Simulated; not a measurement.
## Geometry relaxation of SnO2 (part 1 of 2)

System: SnO2 (P1, 6 atoms in the cell).
Method: DFT, PBEsol, plane waves, PAW, no spin polarisation.

The structure was built on a prototype by a generator.

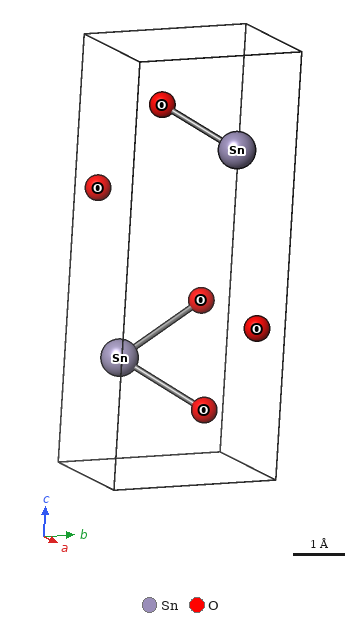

*The structure as given in the input (ball-and-stick view of the cell of the calculation, set on other vectors, seen slightly off an axis).*

Results in brief

| quantity | value |
| --- | --- |
| outcome | converged |
| space group (tolerance 0.01 Å) | P1 (1) → R-3m (166) |
| electrons treated | 52 |
| free energy | −14142.0619 eV |
| Fermi energy | 8.476 eV |
| band gap | 1.80 eV |
| pressure | 0.01 GPa |
| final volume | 78.84 Å³ |
| largest force (length of the vector) at the end | 0.001 eV/Å |
| final cell | a = 3.211 Å, b = 3.212 Å, c = 9.019 Å, α = 100.27°, β = 100.23°, γ = 60.00° |
| hardware | 2 threads of Intel Xeon @ 2.50GHz (Skylake/Cascade Lake), 189 GiB of memory available, shared host |
| wall time | 75 s (CPU time 2.4 min) |
| peak memory | 0.42 GiB |

Input file
```yaml
crystal:
  lattice:
    - [2.8386167076, -1.6208973384, 0.0363435987]
    - [2.8271756273, 1.6007892683, 0.0176591834]
    - [-1.9659769918, -0.0445472536, 8.7783324257]
  atoms:
    - { symbol: Sn, position: [0.3192179458, 0.1937074154, 0.7404673018] }
    - { symbol: Sn, position: [0.7472756289, 0.7670379758, 0.2395827891] }
    - { symbol: O, position: [-0.0326924876, -0.1610539592, 0.644444835] }
    - { symbol: O, position: [1.0997550943, 1.1472200069, 0.3551628775] }
    - { symbol: O, position: [0.4988301656, 0.6553571162, 0.8625603697] }
    - { symbol: O, position: [0.5314810415, 0.2842836563, 0.1380586271] }
kpoints:
  mp_grid: { grid: [6, 6, 2] }
hamiltonian:
  xc: pbesol
scf:
  occupations: { method: fermi_dirac, width: 0.05 }
relax:
  f_tol: 0.01
  cell: {}
  max_steps: 120
output:
  write_density: true
  write_potential: true
  elf: true
  volumetric_format: npy
```

Launched with:
```bash
dft run input.yaml --threads 2 --pin off --max-ram 2211MiB --backend cpu --events-out ev --progress --plain --runs-dir out
```

What the program printed
```
Engine: dft, x86_64-unknown-linux-gnu
Pseudopotentials: kind: paw
Pseudopotential: Sn, paw, valence charge 14, recommended cutoff 420 eV (normal), Sn.paw
Pseudopotential: O, paw, valence charge 6, recommended cutoff 420 eV (normal), O.paw
Functional definition: PBEsol
  exchange = pbesol_x
  correlation = pbesol_c
Crystal: 6 atoms, lattice volume = 80.285 Å³
Basis set: ecut = 420 eV, 1591 PW (Γ), exchange–correlation on 48×48×128 points (8 copies of the dense FFT grid, shifted against one another)
Bands: 32, of which v1, the nominal top of the filled ones, is band 26 counted from 1 (25 counted from 0)
Symmetry: 1 space group operations
Space group: P1 (ITA 1), of the structure as read, at distance tolerance 4.3e-5 Å
k-points: 40 of 72 (time reversal used)
Non-local potential: Sn, projectors of the file, l = 0: 2, l = 1: 2, l = 2: 2, l = 3: 2
Non-local potential: O, projectors of the file, l = 0: 2, l = 1: 2, l = 2: 1
PAW form: soft (Blöchl's): semilocal exchange-correlation on the pseudo side does not see the compensation charge
PAW frozen core: Sn, regenerated for the run's functional, and the local potential with it (the file was generated under x = pbe(κ = 0.804, μ = 0.2195149727645171), c = pbe(β = 0.06672455060314922))
PAW frozen core: O, regenerated for the run's functional, and the local potential with it (the file was generated under x = pbe(κ = 0.804, μ = 0.2195149727645171), c = pbe(β = 0.06672455060314922))
PAW one-centre angular grid: Sn, 590 points (default); XC on 64 Gauss nodes
PAW one-centre angular grid: O, 110 points (default); XC on 64 Gauss nodes
Initial density: superposition of atomic densities (neutral atoms: chi_scale 0, normalization atom), corrected by the library's trained network
Initial wavefunctions: pseudopotential atomic-orbital guess
Functional: x = pbesol(κ = 0.804, μ = 0.12345679012345678), c = pbesol(β = 0.046)
SCF iter   1: F=—  HF=-14140.030531 eV  |F-HF|=—  |Δ(HF+E_count)|=         —  Δρ=1.42e-2  dr2=1.34e-1  ethr=1.77e-3  ⟨swp⟩=6.4  Hψ=5778  notcnv=0
preconditioner: auto → Resta (q_TF=auto, 2.538 Å⁻¹)  ε∞=3.6  [insulator: Δε(μ)=0.846 eV  Ē_g=18.441 eV  σ=0.050 eV  W_gap=1.00  n_scr=28 (ndim 8)  ℏωp=29.9 eV  f_vac=0.094  D(μ)=0.00/eV (n_scr^D=0)  ε∞_Penn≈3.6]
SCF iter   2: F=—  HF=-14139.995680 eV  |F-HF|=—  |Δ(HF+E_count)|=   3.49e-2  Δρ=2.89e-3  dr2=3.81e-3  ethr=2.58e-4  ⟨swp⟩=2.1  Hψ=2159  notcnv=0  defer=75
SCF iter   3: F=—  HF=-14139.995206 eV  |F-HF|=—  |Δ(HF+E_count)|=   4.74e-4  Δρ=1.30e-3  dr2=1.04e-3  ethr=7.32e-6  ⟨swp⟩=2.0  Hψ=2220  notcnv=0  defer=75
SCF iter   4: F=—  HF=-14139.995259 eV  |F-HF|=—  |Δ(HF+E_count)|=   5.26e-5  Δρ=9.11e-4  dr2=6.02e-4  ethr=2.00e-6  ⟨swp⟩=2.0  Hψ=1706  notcnv=0  defer=75
SCF iter   5: F=—  HF=-14139.995181 eV  |F-HF|=—  |Δ(HF+E_count)|=   7.71e-5  Δρ=2.05e-4  dr2=3.87e-5  ethr=1.16e-6  ⟨swp⟩=2.0  Hψ=1652  notcnv=0  defer=75
SCF iter   6: F=—  HF=-14139.995186 eV  |F-HF|=—  |Δ(HF+E_count)|=   4.99e-6  Δρ=8.50e-5  dr2=6.46e-6  ethr=7.45e-8  ⟨swp⟩=2.0  Hψ=1681  notcnv=0  defer=75
SCF iter   7: F=—  HF=-14139.995187 eV  |F-HF|=—  |Δ(HF+E_count)|=   2.56e-7  Δρ=4.14e-5  dr2=1.47e-6  ethr=1.24e-8  ⟨swp⟩=2.0  Hψ=1645  notcnv=0  defer=75
SCF iter   8: F=—  HF=-14139.995187 eV  |F-HF|=—  |Δ(HF+E_count)|=   2.32e-7  Δρ=1.19e-5  dr2=1.37e-7  ethr=2.82e-9  ⟨swp⟩=2.0  Hψ=1578  notcnv=0  defer=75
SCF iter   9: F=-14139.995187 eV  HF=-14139.995187 eV  |F-HF|=2.06e-9  |Δ(HF+E_count)|=   4.51e-8  Δρ=3.98e-6  dr2=1.28e-8  ethr=1.92e-10  ⟨swp⟩=9.9  Hψ=8652  notcnv=0
SCF 1 converged in 9 iterations: F = -14139.995187 eV  dr2 = 1.28e-8
  greatest PAW one-centre occupation: 0.997 electrons in one spin orbital (limit 2), on the Sn atom at site 0 (counted from 0), in its partial waves of l = 2
relax step   1: F+E_penalty+E_count = -14139.99518702 eV  Δ(F+E_penalty+E_count) = +0.000e0 eV  max|allowed force component| = 4.768e0 eV/Å  Δτ_max = 0.0000 Å  P = +9.221 GPa  Ω = 80.285 Å³  (9 SCF iters, dr2 threshold 1.00e-7 eV, accepted)
Crystal: 6 atoms, lattice volume = 78.944 Å³
Basis set: ecut = 420 eV, 1559 PW (Γ), exchange–correlation on 48×48×128 points (8 copies of the dense FFT grid, shifted against one another)
Initial density: handed on by an earlier stage of this run
Initial wavefunctions: those handed on with the density
iter 1 solved again at ethr=5.73e-4 eV; its pass at ethr=3.10e-3 eV (dr2=2.98e-1 eV) is discarded
SCF iter   1: F=—  HF=-14141.640525 eV  |F-HF|=—  |Δ(HF+E_count)|=         —  Δρ=2.63e-2  dr2=2.99e-1  ethr=5.73e-4  ⟨swp⟩=1.0  Hψ=7847  notcnv=0
preconditioner: auto → Resta (q_TF=auto, 2.545 Å⁻¹)  ε∞=3.6  [insulator: Δε(μ)=1.377 eV  Ē_g=18.667 eV  σ=0.050 eV  W_gap=1.00  n_scr=24 (ndim 8)  ℏωp=30.1 eV  f_vac=0.074  D(μ)=0.00/eV (n_scr^D=0)  ε∞_Penn≈3.6]
SCF iter   2: F=—  HF=-14141.580381 eV  |F-HF|=—  |Δ(HF+E_count)|=   6.01e-2  Δρ=1.19e-2  dr2=6.68e-2  ethr=5.73e-4  ⟨swp⟩=2.4  Hψ=2173  notcnv=0
SCF iter   3: F=—  HF=-14141.571411 eV  |F-HF|=—  |Δ(HF+E_count)|=   8.97e-3  Δρ=6.22e-3  dr2=2.26e-2  ethr=1.28e-4  ⟨swp⟩=2.7  Hψ=2036  notcnv=0  defer=3
SCF iter   4: F=—  HF=-14141.568831 eV  |F-HF|=—  |Δ(HF+E_count)|=   2.58e-3  Δρ=2.66e-3  dr2=5.72e-3  ethr=4.35e-5  ⟨swp⟩=2.5  Hψ=2144  notcnv=0  defer=17
SCF iter   5: F=—  HF=-14141.567951 eV  |F-HF|=—  |Δ(HF+E_count)|=   8.80e-4  Δρ=6.41e-4  dr2=2.66e-4  ethr=1.10e-5  ⟨swp⟩=2.2  Hψ=1792  notcnv=0  defer=17
SCF iter   6: F=—  HF=-14141.568033 eV  |F-HF|=—  |Δ(HF+E_count)|=   8.27e-5  Δρ=3.07e-4  dr2=6.20e-5  ethr=5.11e-7  ⟨swp⟩=2.1  Hψ=1810  notcnv=0  defer=17
SCF iter   7: F=—  HF=-14141.568041 eV  |F-HF|=—  |Δ(HF+E_count)|=   7.85e-6  Δρ=1.48e-4  dr2=1.63e-5  ethr=1.19e-7  ⟨swp⟩=2.1  Hψ=1791  notcnv=0  defer=17
SCF iter   8: F=—  HF=-14141.568044 eV  |F-HF|=—  |Δ(HF+E_count)|=   3.12e-6  Δρ=3.84e-5  dr2=1.39e-6  ethr=3.13e-8  ⟨swp⟩=2.1  Hψ=1620  notcnv=0  defer=17
SCF iter   9: F=-14141.568046 eV  HF=-14141.568046 eV  |F-HF|=4.69e-8  |Δ(HF+E_count)|=   1.71e-6  Δρ=1.30e-5  dr2=1.25e-7  ethr=1.15e-9  ⟨swp⟩=10.6  Hψ=9392  notcnv=0
SCF 2 converged in 9 iterations: F = -14141.568046 eV  dr2 = 1.25e-7
  greatest PAW one-centre occupation: 0.996 electrons in one spin orbital (limit 2), on the Sn atom at site 0 (counted from 0), in its partial waves of l = 2
relax step   2: F+E_penalty+E_count = -14141.56804615 eV  Δ(F+E_penalty+E_count) = -1.573e0 eV  max|allowed force component| = 1.811e0 eV/Å  Δτ_max = 0.1945 Å  P = +0.811 GPa  Ω = 78.944 Å³  energy of the carried Pulay correction = +6.841e-3 eV  (9 SCF iters, dr2 threshold 6.00e-7 eV, accepted)
Crystal: 6 atoms, lattice volume = 77.892 Å³
Basis set: ecut = 420 eV, 1513 PW (Γ), exchange–correlation on 48×48×128 points (8 copies of the dense FFT grid, shifted against one another)
iter 1 solved again at ethr=2.68e-4 eV; its pass at ethr=3.10e-3 eV (dr2=1.40e-1 eV) is discarded
SCF iter   1: F=—  HF=-14142.051713 eV  |F-HF|=—  |Δ(HF+E_count)|=         —  Δρ=2.05e-2  dr2=1.41e-1  ethr=2.68e-4  ⟨swp⟩=1.4  Hψ=7329  notcnv=0
preconditioner: auto → Resta (q_TF=auto, 2.551 Å⁻¹)  ε∞=3.6  [insulator: Δε(μ)=1.876 eV  Ē_g=18.923 eV  σ=0.050 eV  W_gap=1.00  n_scr=24 (ndim 8)  ℏωp=30.3 eV  f_vac=0.076  D(μ)=0.00/eV (n_scr^D=0)  ε∞_Penn≈3.6]
SCF iter   2: F=—  HF=-14142.019084 eV  |F-HF|=—  |Δ(HF+E_count)|=   3.26e-2  Δρ=1.01e-2  dr2=3.64e-2  ethr=2.68e-4  ⟨swp⟩=2.1  Hψ=2398  notcnv=0
SCF iter   3: F=—  HF=-14142.013325 eV  |F-HF|=—  |Δ(HF+E_count)|=   5.76e-3  Δρ=2.93e-3  dr2=6.13e-3  ethr=7.01e-5  ⟨swp⟩=2.2  Hψ=2508  notcnv=0
SCF iter   4: F=—  HF=-14142.012576 eV  |F-HF|=—  |Δ(HF+E_count)|=   7.49e-4  Δρ=1.28e-3  dr2=1.26e-3  ethr=1.18e-5  ⟨swp⟩=2.0  Hψ=1888  notcnv=0
SCF iter   5: F=—  HF=-14142.012491 eV  |F-HF|=—  |Δ(HF+E_count)|=   8.50e-5  Δρ=4.57e-4  dr2=1.46e-4  ethr=2.43e-6  ⟨swp⟩=2.1  Hψ=1625  notcnv=0
SCF iter   6: F=—  HF=-14142.012512 eV  |F-HF|=—  |Δ(HF+E_count)|=   2.07e-5  Δρ=1.57e-4  dr2=1.64e-5  ethr=2.81e-7  ⟨swp⟩=2.0  Hψ=1704  notcnv=0
SCF iter   7: F=—  HF=-14142.012526 eV  |F-HF|=—  |Δ(HF+E_count)|=   1.46e-5  Δρ=8.44e-5  dr2=5.37e-6  ethr=3.16e-8  ⟨swp⟩=2.2  Hψ=1968  notcnv=0
SCF iter   8: F=—  HF=-14142.012528 eV  |F-HF|=—  |Δ(HF+E_count)|=   1.62e-6  Δρ=3.10e-5  dr2=7.34e-7  ethr=1.03e-8  ⟨swp⟩=2.0  Hψ=1692  notcnv=0
SCF iter   9: F=-14142.012529 eV  HF=-14142.012529 eV  |F-HF|=7.91e-8  |Δ(HF+E_count)|=   6.56e-7  Δρ=7.86e-6  dr2=5.19e-8  ethr=1.15e-9  ⟨swp⟩=10.1  Hψ=9080  notcnv=0
SCF 3 converged in 9 iterations: F = -14142.012529 eV  dr2 = 5.19e-8
  greatest PAW one-centre occupation: 0.997 electrons in one spin orbital (limit 2), on the Sn atom at site 1 (counted from 0), in its partial waves of l = 2
relax step   3: F+E_penalty+E_count = -14142.01252860 eV  Δ(F+E_penalty+E_count) = -4.445e-1 eV  max|allowed force component| = 6.728e-1 eV/Å  Δτ_max = 0.2000 Å  P = +2.323 GPa  Ω = 77.892 Å³  energy of the carried Pulay correction = +1.229e-2 eV  (9 SCF iters, dr2 threshold 6.00e-7 eV, accepted)
Crystal: 6 atoms, lattice volume = 78.968 Å³
Basis set: ecut = 420 eV, 1547 PW (Γ), exchange–correlation on 48×48×128 points (8 copies of the dense FFT grid, shifted against one another)
iter 1 solved again at ethr=3.65e-5 eV; its pass at ethr=3.10e-3 eV (dr2=1.90e-2 eV) is discarded
SCF iter   1: F=—  HF=-14142.070344 eV  |F-HF|=—  |Δ(HF+E_count)|=         —  Δρ=7.39e-3  dr2=1.92e-2  ethr=3.65e-5  ⟨swp⟩=1.6  Hψ=7748  notcnv=0
preconditioner: auto → Resta (q_TF=auto, 2.545 Å⁻¹)  ε∞=3.6  [insulator: Δε(μ)=1.750 eV  Ē_g=18.755 eV  σ=0.050 eV  W_gap=1.00  n_scr=24 (ndim 8)  ℏωp=30.1 eV  f_vac=0.080  D(μ)=0.00/eV (n_scr^D=0)  ε∞_Penn≈3.6]
SCF iter   2: F=—  HF=-14142.066602 eV  |F-HF|=—  |Δ(HF+E_count)|=   3.74e-3  Δρ=3.67e-3  dr2=5.63e-3  ethr=3.65e-5  ⟨swp⟩=3.0  Hψ=2435  notcnv=0
SCF iter   3: F=—  HF=-14142.066073 eV  |F-HF|=—  |Δ(HF+E_count)|=   5.29e-4  Δρ=2.07e-3  dr2=2.93e-3  ethr=1.08e-5  ⟨swp⟩=2.9  Hψ=2170  notcnv=0
SCF iter   4: F=—  HF=-14142.065602 eV  |F-HF|=—  |Δ(HF+E_count)|=   4.71e-4  Δρ=4.06e-4  dr2=1.24e-4  ethr=5.63e-6  ⟨swp⟩=2.1  Hψ=1576  notcnv=0
SCF iter   5: F=—  HF=-14142.065606 eV  |F-HF|=—  |Δ(HF+E_count)|=   3.51e-6  Δρ=1.75e-4  dr2=1.72e-5  ethr=2.39e-7  ⟨swp⟩=2.0  Hψ=1711  notcnv=0
SCF iter   6: F=—  HF=-14142.065610 eV  |F-HF|=—  |Δ(HF+E_count)|=   4.17e-6  Δρ=7.05e-5  dr2=2.88e-6  ethr=3.30e-8  ⟨swp⟩=2.0  Hψ=1739  notcnv=0
SCF iter   7: F=—  HF=-14142.065612 eV  |F-HF|=—  |Δ(HF+E_count)|=   1.37e-6  Δρ=4.06e-5  dr2=1.16e-6  ethr=1.15e-9  ⟨swp⟩=10.8  Hψ=9900  notcnv=0
SCF iter   8: F=-14142.065612 eV  HF=-14142.065612 eV  |F-HF|=6.63e-8  |Δ(HF+E_count)|=   4.57e-8  Δρ=9.61e-6  dr2=5.73e-8  ethr=1.15e-9  ⟨swp⟩=10.0  Hψ=8927  notcnv=0
SCF 4 converged in 8 iterations: F = -14142.065612 eV  dr2 = 5.73e-8
  greatest PAW one-centre occupation: 0.996 electrons in one spin orbital (limit 2), on the Sn atom at site 1 (counted from 0), in its partial waves of l = 2
relax step   4: F+E_penalty+E_count = -14142.06561164 eV  Δ(F+E_penalty+E_count) = -5.308e-2 eV  max|allowed force component| = 1.147e-1 eV/Å  Δτ_max = 0.0599 Å  P = -0.613 GPa  Ω = 78.968 Å³  energy of the carried Pulay correction = +6.719e-3 eV  (8 SCF iters, dr2 threshold 6.00e-7 eV, accepted)
Crystal: 6 atoms, lattice volume = 78.858 Å³
iter 1 solved again at ethr=1.94e-5 eV; its pass at ethr=3.10e-3 eV (dr2=1.01e-2 eV) is discarded
SCF iter   1: F=—  HF=-14142.071523 eV  |F-HF|=—  |Δ(HF+E_count)|=         —  Δρ=5.49e-3  dr2=1.05e-2  ethr=1.94e-5  ⟨swp⟩=1.9  Hψ=6401  notcnv=0
preconditioner: auto → Resta (q_TF=auto, 2.545 Å⁻¹)  ε∞=3.6  [insulator: Δε(μ)=1.799 eV  Ē_g=18.801 eV  σ=0.050 eV  W_gap=1.00  n_scr=24 (ndim 8)  ℏωp=30.2 eV  f_vac=0.078  D(μ)=0.00/eV (n_scr^D=0)  ε∞_Penn≈3.6]
SCF iter   2: F=—  HF=-14142.068724 eV  |F-HF|=—  |Δ(HF+E_count)|=   2.80e-3  Δρ=2.38e-3  dr2=1.50e-3  ethr=1.94e-5  ⟨swp⟩=2.0  Hψ=2385  notcnv=0
SCF iter   3: F=—  HF=-14142.068512 eV  |F-HF|=—  |Δ(HF+E_count)|=   2.12e-4  Δρ=4.95e-4  dr2=9.85e-5  ethr=2.88e-6  ⟨swp⟩=2.5  Hψ=1973  notcnv=0
SCF iter   4: F=—  HF=-14142.068531 eV  |F-HF|=—  |Δ(HF+E_count)|=   1.87e-5  Δρ=2.09e-4  dr2=3.28e-5  ethr=1.89e-7  ⟨swp⟩=2.4  Hψ=2029  notcnv=0
SCF iter   5: F=—  HF=-14142.068527 eV  |F-HF|=—  |Δ(HF+E_count)|=   3.64e-6  Δρ=8.52e-5  dr2=5.14e-6  ethr=6.30e-8  ⟨swp⟩=2.0  Hψ=1713  notcnv=0
SCF iter   6: F=—  HF=-14142.068527 eV  |F-HF|=—  |Δ(HF+E_count)|=   8.09e-9  Δρ=3.55e-5  dr2=1.04e-6  ethr=9.88e-9  ⟨swp⟩=2.0  Hψ=1725  notcnv=0
SCF iter   7: F=-14142.068528 eV  HF=-14142.068528 eV  |F-HF|=1.41e-7  |Δ(HF+E_count)|=   1.32e-7  Δρ=1.03e-5  dr2=7.71e-8  ethr=1.15e-9  ⟨swp⟩=9.9  Hψ=8867  notcnv=0
SCF 5 converged in 7 iterations: F = -14142.068528 eV  dr2 = 7.71e-8
relax step   5: F+E_penalty+E_count = -14142.06852768 eV  Δ(F+E_penalty+E_count) = -2.916e-3 eV  max|allowed force component| = 7.097e-3 eV/Å  Δτ_max = 0.0285 Å  P = +0.027 GPa  Ω = 78.858 Å³  energy of the carried Pulay correction = +7.284e-3 eV  (7 SCF iters, dr2 threshold 6.00e-7 eV, accepted)
Initial wavefunctions: pseudopotential atomic-orbital guess (no wavefunctions were taken with the density)
iter 1 solved again at ethr=4.69e-8 eV; its pass at ethr=3.10e-3 eV (dr2=2.44e-5 eV) is discarded
SCF iter   1: F=—  HF=-14142.061891 eV  |F-HF|=—  |Δ(HF+E_count)|=         —  Δρ=1.91e-4  dr2=3.60e-6  ethr=4.69e-8  ⟨swp⟩=3.6  Hψ=9303  notcnv=0
preconditioner: auto → Resta (q_TF=auto, 2.545 Å⁻¹)  ε∞=3.6  [insulator: Δε(μ)=1.793 eV  Ē_g=18.799 eV  σ=0.050 eV  W_gap=1.00  n_scr=24 (ndim 8)  ℏωp=30.2 eV  f_vac=0.078  D(μ)=0.00/eV (n_scr^D=0)  ε∞_Penn≈3.6]
SCF iter   2: F=—  HF=-14142.061906 eV  |F-HF|=—  |Δ(HF+E_count)|=   1.48e-5  Δρ=9.45e-5  dr2=1.02e-6  ethr=6.93e-9  ⟨swp⟩=2.0  Hψ=1785  notcnv=0
SCF iter   3: F=—  HF=-14142.061911 eV  |F-HF|=—  |Δ(HF+E_count)|=   5.47e-6  Δρ=2.62e-5  dr2=1.36e-7  ethr=1.96e-9  ⟨swp⟩=2.0  Hψ=1668  notcnv=0
SCF iter   4: F=—  HF=-14142.061912 eV  |F-HF|=—  |Δ(HF+E_count)|=   2.66e-7  Δρ=3.29e-6  dr2=7.49e-9  ethr=2.62e-10  ⟨swp⟩=2.0  Hψ=1906  notcnv=0
SCF iter   5: F=—  HF=-14142.061912 eV  |F-HF|=—  |Δ(HF+E_count)|=   3.78e-9  Δρ=1.94e-6  dr2=3.41e-9  ethr=1.44e-11  ⟨swp⟩=2.0  Hψ=1735  notcnv=0
SCF iter   6: F=—  HF=-14142.061912 eV  |F-HF|=—  |Δ(HF+E_count)|=   2.84e-9  Δρ=4.79e-7  dr2=1.90e-10  ethr=6.55e-12  ⟨swp⟩=2.0  Hψ=1715  notcnv=0
SCF iter   7: F=—  HF=-14142.061912 eV  |F-HF|=—  |Δ(HF+E_count)|=  3.57e-10  Δρ=5.49e-7  dr2=2.30e-10  ethr=1.00e-12  ⟨swp⟩=7.7  Hψ=6715  notcnv=0
SCF iter   8: F=-14142.061912 eV  HF=-14142.061912 eV  |F-HF|=0.00e0  |Δ(HF+E_count)|=    0.00e0  Δρ=8.94e-8  dr2=5.11e-12  ethr=1.00e-12  ⟨swp⟩=5.9  Hψ=6480  notcnv=0
SCF 6 converged in 8 iterations: F = -14142.061912 eV  dr2 = 5.11e-12
relax step   6: F+E_penalty+E_count = -14142.06191173 eV  Δ(F+E_penalty+E_count) = +6.616e-3 eV  max|allowed force component| = 7.199e-3 eV/Å  Δτ_max = 0.0000 Å  P = -0.066 GPa  Ω = 78.858 Å³  stress off target by 1.99e-1 GPa  SCF on the basis re-selected at this cell (its energy is not comparable with the rows above)  (8 SCF iters)
basis re-selected at this cell: Δ(F+E_penalty+E_count) = +6.616e-3 eV, ΔP = -0.093 GPa vs the last step (what re-selecting the basis moved, of the pressure what is left beyond the Pulay correction that the steps carried, after the strain that the cell walked since its last selection, with what the two solves' SCF thresholds leave and, on support functions, any second-order correction that the steps lacked; it is no measure of the basis error at this ecutwfc). This SCF's stress stands 1.99e-1 GPa from its target on what of the cell is left free (relax.cell.stress_tol is 5.00e-2 GPa) and its largest allowed force component is 7.20e-3 eV/Å (relax.f_tol is 1.00e-2 eV/Å): not within both, so this SCF does not close the relaxation
Crystal: 6 atoms, lattice volume = 78.839 Å³
iter 1 solved again at ethr=1.77e-6 eV; its pass at ethr=3.10e-3 eV (dr2=9.20e-4 eV) is discarded
SCF iter   1: F=—  HF=-14142.062416 eV  |F-HF|=—  |Δ(HF+E_count)|=         —  Δρ=1.62e-3  dr2=9.64e-4  ethr=1.77e-6  ⟨swp⟩=2.1  Hψ=6202  notcnv=0
preconditioner: auto → Resta (q_TF=auto, 2.545 Å⁻¹)  ε∞=3.6  [insulator: Δε(μ)=1.802 eV  Ē_g=18.804 eV  σ=0.050 eV  W_gap=1.00  n_scr=24 (ndim 8)  ℏωp=30.2 eV  f_vac=0.078  D(μ)=0.00/eV (n_scr^D=0)  ε∞_Penn≈3.6]
SCF iter   2: F=—  HF=-14142.062156 eV  |F-HF|=—  |Δ(HF+E_count)|=   2.59e-4  Δρ=6.99e-4  dr2=1.33e-4  ethr=1.77e-6  ⟨swp⟩=2.0  Hψ=1680  notcnv=0
SCF iter   3: F=—  HF=-14142.062141 eV  |F-HF|=—  |Δ(HF+E_count)|=   1.54e-5  Δρ=2.07e-4  dr2=2.18e-5  ethr=2.55e-7  ⟨swp⟩=2.3  Hψ=2178  notcnv=0
SCF iter   4: F=—  HF=-14142.062139 eV  |F-HF|=—  |Δ(HF+E_count)|=   2.40e-6  Δρ=1.03e-4  dr2=1.12e-5  ethr=4.20e-8  ⟨swp⟩=2.3  Hψ=1925  notcnv=0
SCF iter   5: F=—  HF=-14142.062138 eV  |F-HF|=—  |Δ(HF+E_count)|=   8.68e-7  Δρ=3.39e-5  dr2=1.10e-6  ethr=2.15e-8  ⟨swp⟩=1.4  Hψ=1313  notcnv=0
SCF iter   6: F=-14142.062138 eV  HF=-14142.062138 eV  |F-HF|=3.79e-8  |Δ(HF+E_count)|=   1.14e-7  Δρ=7.14e-6  dr2=3.28e-8  ethr=1.91e-10  ⟨swp⟩=7.9  Hψ=8974  notcnv=0
SCF 7 converged in 6 iterations: F = -14142.062138 eV  dr2 = 3.28e-8
relax step   7: F+E_penalty+E_count = -14142.06213787 eV  Δ(F+E_penalty+E_count) = -2.261e-4 eV  max|allowed force component| = 1.113e-3 eV/Å  Δτ_max = 0.0073 Å  P = +0.011 GPa  Ω = 78.839 Å³  energy of the carried Pulay correction = +7.243e-5 eV  (6 SCF iters, dr2 threshold 9.92e-8 eV, accepted)
iter 1 solved again at ethr=3.77e-8 eV; its pass at ethr=3.10e-3 eV (dr2=1.96e-5 eV) is discarded
SCF iter   1: F=—  HF=-14142.061865 eV  |F-HF|=—  |Δ(HF+E_count)|=         —  Δρ=1.85e-5  dr2=6.21e-8  ethr=3.77e-8  ⟨swp⟩=3.8  Hψ=9388  notcnv=0
SCF iter   2: F=—  HF=-14142.061864 eV  |F-HF|=—  |Δ(HF+E_count)|=   6.71e-7  Δρ=9.72e-6  dr2=2.32e-8  ethr=1.19e-10  ⟨swp⟩=2.8  Hψ=2206  notcnv=0
SCF iter   3: F=—  HF=-14142.061864 eV  |F-HF|=—  |Δ(HF+E_count)|=   4.63e-8  Δρ=4.13e-6  dr2=1.23e-8  ethr=4.46e-11  ⟨swp⟩=2.0  Hψ=1865  notcnv=0
SCF iter   4: F=—  HF=-14142.061864 eV  |F-HF|=—  |Δ(HF+E_count)|=   1.32e-9  Δρ=1.28e-6  dr2=1.09e-9  ethr=2.36e-11  ⟨swp⟩=2.0  Hψ=1678  notcnv=0
SCF iter   5: F=—  HF=-14142.061864 eV  |F-HF|=—  |Δ(HF+E_count)|=   1.05e-9  Δρ=9.73e-7  dr2=8.37e-10  ethr=2.09e-12  ⟨swp⟩=2.0  Hψ=1891  notcnv=0
SCF iter   6: F=-14142.061864 eV  HF=-14142.061864 eV  |F-HF|=1.82e-12  |Δ(HF+E_count)|=  2.55e-10  Δρ=2.43e-7  dr2=3.63e-11  ethr=1.00e-12  ⟨swp⟩=5.9  Hψ=7001  notcnv=0
SCF 8 converged in 6 iterations: F = -14142.061864 eV  dr2 = 3.63e-11
relax step   8: F+E_penalty+E_count = -14142.06186439 eV  Δ(F+E_penalty+E_count) = +2.735e-4 eV  max|allowed force component| = 1.123e-3 eV/Å  Δτ_max = 0.0000 Å  P = +0.011 GPa  Ω = 78.839 Å³  stress off target by 4.05e-2 GPa  SCF on the basis re-selected at this cell (its energy is not comparable with the rows above)  (6 SCF iters)
```
